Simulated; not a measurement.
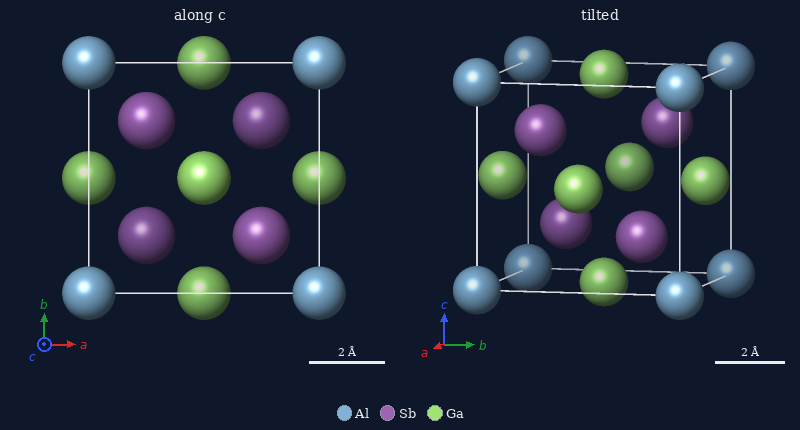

View along the c axis and slightly off an axis, drawn as a spheres-only model. One conventional unit cell is framed, with atoms on its boundary repeated.

AlGa3Sb4, space group P-43m (No. 215), a = 6.14 Å, b = 6.14 Å, c = 6.14 Å, α = 90.00°, β = 90.00°, γ = 90.00°.

The calculation used an electronic-structure code, difference of finished runs, DFT, HSE06, plane waves, PAW, with E_cut = 420 eV.

Metal or not?

Answer. A semiconductor at this level, with a gap of 1.08 eV.

Origin of the cell: a structure type filled with these elements by a generator (whether the compound takes this form wasn't checked). Earlier steps of the study, as a rule a relaxation of our own, may have changed the cell and positions, so they can lie some per cent off the listed ones. A calculation with the program used it as input.
